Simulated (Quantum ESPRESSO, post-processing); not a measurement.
# graphene, layer by layer, part 3 of 6

Aim: screening, gap and ionisation potential of graphene against the number of layers.

Quantum ESPRESSO 7.5; plane-wave DFT, PBE, GBRV ultrasoft pseudopotentials.

So far. Step 6 (SCF with pw.x, 1 layer: field −0.1 V/Å): By band count these two levels touch or overlap: there is no gap, and they are no band edges. Step 7 (Potential by pp.x, 1 layer): The slope in the vacuum is 0.100 eV/Å for an applied 0.10 V/Å, as it should be.

## 8. Band structure, 1 layer: no field

A bands run reads the converged density and follows the path given under K_POINTS.

The input, n1.f0.bands.in:

```
&control
  prefix = 'n1.f0.bands'
  outdir = './out'
  pseudo_dir = './pseudo'
  calculation = 'bands'
  tefield = .true.
  dipfield = .true.
/
&system
  ibrav = 0
  nat = 2
  ntyp = 1
  ecutwfc = 40
  ecutrho = 200
  occupations = 'smearing'
  smearing = 'fd'
  degauss = 0.004
  edir = 3
  emaxpos = 0.97
  eopreg = 0.04
  eamp = 0.0
  nbnd = 8
/
&electrons
  conv_thr = 1e-07
  mixing_beta = 0.4
  electron_maxstep = 120
  mixing_mode = 'local-TF'
/
ATOMIC_SPECIES
  C   12.0110  c_pbe_v1.2.uspp.F.UPF
CELL_PARAMETERS angstrom
  2.46556155000000 0.00000000000000 0.00000000000000
  -1.23278077500000 2.13523893700000 0.00000000000000
  0.00000000000000 0.00000000000000 17.00000000000000
ATOMIC_POSITIONS crystal
  C   0.666666666700 0.333333333300 0.500000000000
  C   0.333333333300 0.666666666700 0.500000000000
K_POINTS crystal_b
4
  0.0000000000 0.0000000000 0.0000000000 12
  0.5000000000 0.0000000000 0.0000000000 12
  0.3333333333 0.3333333333 0.0000000000 12
  0.0000000000 0.0000000000 0.0000000000 1
```

Command:

```console
$ cp -r out/n1.f0.save out/n1.f0.bands.save
$ cp out/n1.f0.xml out/n1.f0.bands.xml
$ OMP_NUM_THREADS=1 mpirun -n 2 pw.x -nk 2 -in n1.f0.bands.in > n1.f0.bands.out
```

What it wrote:

```text
[banner, memory and clock lines left out]
Program PWSCF v.7.5 starts

          URL

     Presently no symmetry can be used with electric field

     Atomic positions and unit cell read from directory:
     ./out/n1.f0.bands.save/

     G-vector sticks info

     bravais-lattice index     =            0
     lattice parameter (alat)  =       4.6592  a.u.
     unit-cell volume          =     603.9595 (a.u.)^3
     number of atoms/cell      =            2
     number of atomic types    =            1
     number of electrons       =         8.00
     number of Kohn-Sham states=            8
     kinetic-energy cutoff     =      40.0000  Ry
     charge density cutoff     =     200.0000  Ry
     Exchange-correlation= SLA  PW   PBE  PBE
                           (   1   4   3   4   0   0   0)

     celldm(1)=   4.659236  celldm(2)=   0.000000  celldm(3)=   0.000000
     celldm(4)=   0.000000  celldm(5)=   0.000000  celldm(6)=   0.000000

     crystal axes: (cart. coord. in units of alat)
               a(1) = (   1.000000   0.000000   0.000000 )
               a(2) = (  -0.500000   0.866025   0.000000 )
               a(3) = (   0.000000   0.000000   6.894981 )

     reciprocal axes: (cart. coord. in units 2 pi/alat)
               b(1) = (  1.000000  0.577350 -0.000000 )
               b(2) = (  0.000000  1.154701  0.000000 )
               b(3) = (  0.000000 -0.000000  0.145033 )

     PseudoPot. # 1 for C  read from file:
     ./pseudo/c_pbe_v1.2.uspp.F.UPF
     Pseudo is Ultrasoft + core correction, Zval =  4.0
     Generated by new atomic code, or converted to UPF format
     Using radial grid of  721 points,  4 beta functions with:
                l(1) =   0
                l(2) =   0
                l(3) =   1
                l(4) =   1
     Q(r) pseudized with  8 coefficients,  rinner =    1.100   1.100   1.100

     atomic species   valence    mass     pseudopotential
     C                 4.00    12.01100     C ( 1.00)

     No symmetry found

   Cartesian axes

     site n.     atom                  positions (alat units)
         1        C      tau(   1) = (   0.5000000   0.2886751   3.4474905  )
         2        C      tau(   2) = (  -0.0000000   0.5773503   3.4474905  )

     number of k points=    37  Fermi-Dirac smearing, width (Ry)=  0.0040
                       cart. coord. in units 2pi/alat
        k(    1) = (   0.0000000   0.0000000   0.0000000), wk =   0.0540541
        k(    2) = (   0.0416667   0.0240563   0.0000000), wk =   0.0540541
        k(    3) = (   0.0833333   0.0481125   0.0000000), wk =   0.0540541
        k(    4) = (   0.1250000   0.0721688   0.0000000), wk =   0.0540541
        k(    5) = (   0.1666667   0.0962250   0.0000000), wk =   0.0540541
        k(    6) = (   0.2083333   0.1202813   0.0000000), wk =   0.0540541
        k(    7) = (   0.2500000   0.1443376   0.0000000), wk =   0.0540541
        k(    8) = (   0.2916667   0.1683938   0.0000000), wk =   0.0540541
        k(    9) = (   0.3333333   0.1924501   0.0000000), wk =   0.0540541
        k(   10) = (   0.3750000   0.2165064   0.0000000), wk =   0.0540541
        k(   11) = (   0.4166667   0.2405626   0.0000000), wk =   0.0540541
        k(   12) = (   0.4583333   0.2646189   0.0000000), wk =   0.0540541
        k(   13) = (   0.5000000   0.2886751   0.0000000), wk =   0.0540541
        k(   14) = (   0.4861111   0.3127314   0.0000000), wk =   0.0540541
        k(   15) = (   0.4722222   0.3367877   0.0000000), wk =   0.0540541
        k(   16) = (   0.4583333   0.3608439   0.0000000), wk =   0.0540541
        k(   17) = (   0.4444444   0.3849002   0.0000000), wk =   0.0540541
        k(   18) = (   0.4305556   0.4089564   0.0000000), wk =   0.0540541
        k(   19) = (   0.4166667   0.4330127   0.0000000), wk =   0.0540541
        k(   20) = (   0.4027778   0.4570690   0.0000000), wk =   0.0540541
        k(   21) = (   0.3888889   0.4811252   0.0000000), wk =   0.0540541
        k(   22) = (   0.3750000   0.5051815   0.0000000), wk =   0.0540541
        k(   23) = (   0.3611111   0.5292377   0.0000000), wk =   0.0540541
        k(   24) = (   0.3472222   0.5532940   0.0000000), wk =   0.0540541
        k(   25) = (   0.3333333   0.5773503   0.0000000), wk =   0.0540541
        k(   26) = (   0.3055556   0.5292377   0.0000000), wk =   0.0540541
        k(   27) = (   0.2777778   0.4811252   0.0000000), wk =   0.0540541
        k(   28) = (   0.2500000   0.4330127   0.0000000), wk =   0.0540541
        k(   29) = (   0.2222222   0.3849002   0.0000000), wk =   0.0540541
        k(   30) = (   0.1944444   0.3367877   0.0000000), wk =   0.0540541
        k(   31) = (   0.1666667   0.2886751   0.0000000), wk =   0.0540541
        k(   32) = (   0.1388889   0.2405626   0.0000000), wk =   0.0540541
        k(   33) = (   0.1111111   0.1924501   0.0000000), wk =   0.0540541
        k(   34) = (   0.0833333   0.1443376   0.0000000), wk =   0.0540541
        k(   35) = (   0.0555556   0.0962250   0.0000000), wk =   0.0540541
        k(   36) = (   0.0277778   0.0481125   0.0000000), wk =   0.0540541
        k(   37) = (   0.0000000   0.0000000   0.0000000), wk =   0.0540541

     Dense  grid:    28957 G-vectors     FFT dimensions: (  24,  24, 150)

     Smooth grid:    20685 G-vectors     FFT dimensions: (  20,  20, 135)

     The potential is recalculated from file :
     ./out/n1.f0.bands.save/charge-density

     negative rho (up, down):  1.190E-04 0.000E+00

     Adding external electric field

     Computed dipole along edir(3) :
        Dipole                0.0000 Ry au,          0.0000 Debye
        Dipole field          0.0000 Ry au,

        Potential amp.       -0.0000 Ry
        Total length         30.8403 bohr

     Starting wfcs are    8 randomized atomic wfcs

     Band Structure Calculation
     Davidson diagonalization with overlap

     ethr =  1.25E-09,  avg # of iterations = 37.5

     End of band structure calculation

          k = 0.0000 0.0000 0.0000 (  2597 PWs)   bands (ev):

   -21.5285  -9.6431  -5.0703  -5.0703   1.2117   1.9990   2.2599   3.6898

          k = 0.0417 0.0241 0.0000 (  2613 PWs)   bands (ev):

   -21.4875  -9.5941  -5.2393  -5.1596   1.2675   2.0555   2.3168   3.7460

          k = 0.0833 0.0481 0.0000 (  2596 PWs)   bands (ev):

   -21.3647  -9.4473  -5.7203  -5.4090   1.4349   2.2247   2.4874   3.9146

          k = 0.1250 0.0722 0.0000 (  2586 PWs)   bands (ev):

   -21.1603  -9.2037  -6.4502  -5.7734   1.7140   2.5066   2.7719   4.1951

          k = 0.1667 0.0962 0.0000 (  2588 PWs)   bands (ev):

   -20.8749  -8.8650  -7.3564  -6.2017   2.1044   2.9006   3.1702   4.5868

          k = 0.2083 0.1203 0.0000 (  2586 PWs)   bands (ev):

   -20.5094  -8.4342  -8.3739  -6.6489   2.6060   3.4051   3.6821   5.0851

          k = 0.2500 0.1443 0.0000 (  2582 PWs)   bands (ev):

   -20.0650  -9.4527  -7.9155  -7.0815   3.2181   4.0116   4.3074   5.2026

          k = 0.2917 0.1684 0.0000 (  2576 PWs)   bands (ev):

   -19.5434 -10.5554  -7.4756  -7.3164   3.9392   4.0159   4.8008   5.0447

          k = 0.3333 0.1925 0.0000 (  2590 PWs)   bands (ev):

   -18.9471 -11.6540  -7.8148  -6.6492   2.8822   4.7641   5.6161   5.6932

          k = 0.3750 0.2165 0.0000 (  2574 PWs)   bands (ev):

   -18.2804 -12.7267  -8.0878  -5.9369   1.7642   5.4973   5.7832   6.5615

          k = 0.4167 0.2406 0.0000 (  2586 PWs)   bands (ev):

   -17.5523 -13.7524  -8.2876  -5.2287   0.7508   5.4500   6.7763   7.6146

          k = 0.4583 0.2646 0.0000 (  2586 PWs)   bands (ev):

   -16.7952 -14.6908  -8.4091  -4.6375  -0.0295   5.3922   7.9174   8.7670

          k = 0.5000 0.2887 0.0000 (  2572 PWs)   bands (ev):

   -16.2893 -15.2576  -8.4498  -4.3859  -0.3449   5.3720   9.0839   9.2311

          k = 0.4861 0.3127 0.0000 (  2586 PWs)   bands (ev):

   -16.2776 -15.2460  -8.5114  -4.3693  -0.3489   5.4550   9.1001   9.2483

          k = 0.4722 0.3368 0.0000 (  2582 PWs)   bands (ev):

   -16.2425 -15.2113  -8.6907  -4.3193  -0.3615   5.6989   9.1484   9.2998

          k = 0.4583 0.3608 0.0000 (  2582 PWs)   bands (ev):

   -16.1840 -15.1539  -8.9748  -4.2362  -0.3854   6.0891   9.2283   9.3854

          k = 0.4444 0.3849 0.0000 (  2570 PWs)   bands (ev):

   -16.1021 -15.0748  -9.3448  -4.1198  -0.4246   6.6050   9.3391   9.5046

          k = 0.4306 0.4090 0.0000 (  2574 PWs)   bands (ev):

   -15.9969 -14.9755  -9.7804  -3.9705  -0.4848   7.2222   9.4793   9.6566

          k = 0.4167 0.4330 0.0000 (  2562 PWs)   bands (ev):

   -15.8684 -14.8586 -10.2611  -3.7884  -0.5729   7.9149   9.5865   9.6469

          k = 0.4028 0.4571 0.0000 (  2560 PWs)   bands (ev):

   -15.7166 -14.7285 -10.7671  -3.5738  -0.6963   8.6540   9.3602   9.8385

          k = 0.3889 0.4811 0.0000 (  2558 PWs)   bands (ev):

   -15.5416 -14.5935 -11.2773  -3.3269  -0.8625   9.1194   9.4009  10.0491

          k = 0.3750 0.5052 0.0000 (  2566 PWs)   bands (ev):

   -15.3435 -14.4699 -11.7657  -3.0481  -1.0771   8.9021  10.0848  10.2710

          k = 0.3611 0.5292 0.0000 (  2546 PWs)   bands (ev):

   -15.1224 -14.3915 -12.1905  -2.7379  -1.3431   8.7360  10.4925  10.5655

          k = 0.3472 0.5533 0.0000 (  2542 PWs)   bands (ev):

   -14.8784 -14.4189 -12.4852  -2.3968  -1.6605   8.6355  10.6962  10.8238

          k = 0.3333 0.5774 0.0000 (  2559 PWs)   bands (ev):

   -14.6118 -14.6118 -12.5859  -2.0253  -2.0253   8.6033  10.8604  10.8604

          k = 0.3056 0.5292 0.0000 (  2541 PWs)   bands (ev):

   -15.3843 -14.0110 -12.3022  -2.8681  -1.1945   8.6922   9.9200  10.9963

          k = 0.2778 0.4811 0.0000 (  2557 PWs)   bands (ev):

   -16.3224 -13.3224 -11.7110  -3.8029  -0.2527   8.5378   8.6561   9.8295

          k = 0.2500 0.4330 0.0000 (  2587 PWs)   bands (ev):

   -17.2497 -12.5493 -10.9836  -4.7632   0.7896   7.1888   7.8532   8.3993

          k = 0.2222 0.3849 0.0000 (  2585 PWs)   bands (ev):

   -18.1144 -11.6968 -10.1759  -5.6973   1.9185   5.9522   6.7256   7.1137

          k = 0.1944 0.3368 0.0000 (  2593 PWs)   bands (ev):

   -18.8959 -10.7728  -9.3201  -6.5694   3.1138   4.8492   5.6480   5.9772

          k = 0.1667 0.2887 0.0000 (  2587 PWs)   bands (ev):

   -19.5840  -9.7896  -8.4460  -7.3552   3.8877   4.3472   4.6914   4.9913

          k = 0.1389 0.2406 0.0000 (  2587 PWs)   bands (ev):

   -20.1727  -8.7672  -8.0386  -7.5877   3.0715   3.8735   4.1568   5.5541

          k = 0.1111 0.1925 0.0000 (  2595 PWs)   bands (ev):

   -20.6582  -8.6086  -7.7375  -6.7857   2.4024   3.2006   3.4738   4.8855

          k = 0.0833 0.1443 0.0000 (  2589 PWs)   bands (ev):

   -21.0379  -9.0581  -6.7529  -6.0867   1.8815   2.6756   2.9427   4.3634

          k = 0.0556 0.0962 0.0000 (  2599 PWs)   bands (ev):

   -21.3101  -9.3822  -5.8974  -5.5400   1.5094   2.2999   2.5633   3.9894

          k = 0.0278 0.0481 0.0000 (  2615 PWs)   bands (ev):

   -21.4739  -9.5778  -5.2927  -5.1907   1.2861   2.0743   2.3357   3.7648

          k = 0.0000 0.0000 0.0000 (  2597 PWs)   bands (ev):

   -21.5285  -9.6431  -5.0703  -5.0703   1.2117   1.9990   2.2599   3.6898

     XML data file, pseudopotentials, collected wavefunctions

                                        0.00s GPU  (     775 calls)
```

The job ended after 3.6 s (2 MPI ranks of Arm Neoverse V1, shared host; peak memory 0.1 GiB).

Read from the output:

* dipole along the normal: 0 e·Å
* valence top, on the run's zero: -2.025 eV
* conduction bottom, on the run's zero: -2.025 eV
* gap by band count: 2.27e-6 eV

Band numbers count within the set of bands kept for display. Electronic bands along the path, in eV, zero at the Fermi level; # counts the bands kept:

```csv
point,#1,#2,#3,#4,#5,#6,#7
Γ,-7.62,-3.05,-3.05,3.24,4.02,4.28,5.71
M,-13.23,-6.42,-2.36,1.68,7.40,11.11,11.26
K,-12.59,-10.56,0.00,0.00,10.63,12.89,12.89
Γ,-7.62,-3.05,-3.05,3.24,4.02,4.28,5.71
```

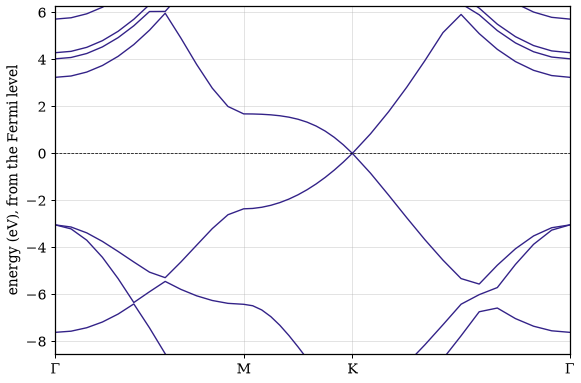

Electronic bands along the path.

By band count these two levels touch or overlap: there is no gap, and they are no band edges.

## 9. Polarisability from the dipole between 0 and 0.1 V/A, 1 layer

Numbers from this step:

```
change of slope in the vacuum : 0.10000 eV/Å
polarisability a cell         : 0.8724 Å³
sheet polarisability 4πα/A    : 2.082 Å
```

Change of the potential energy, second field less first against z:

```csv
z (Å),"change of the potential energy, second field less first (eV)"
0,-0.373
2,-0.546
4,-0.346
6,-0.146
8,-0.00657
10,0.0547
12,0.246
14,0.446
16,0.646
```

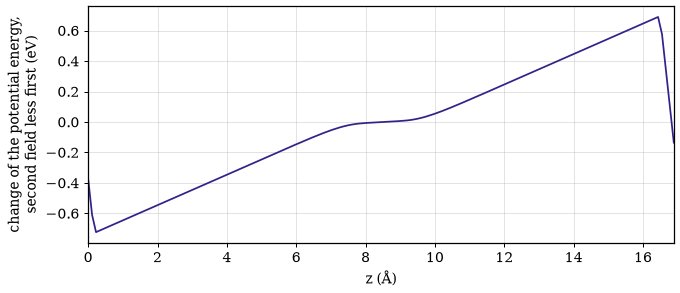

Change of the potential energy, second field less first against z.

(Continued in part 4 of 6.)

[Logs are printed without paths, hosts, clocks, repeated set-up lines and the standing remarks that a program may print on its own settings, such as how far it seeks lower states.]

[Hosts, paths, dates, database ids (printed as entryN), source tags and the programs' standing remarks are cut or masked in the printed files.]

[Maps of the electrostatic potential energy from the unnamed code leave out the sawtooth potential of an applied field or a dipole correction, so their vacuum need not be flat; planar profiles and work functions include it.]
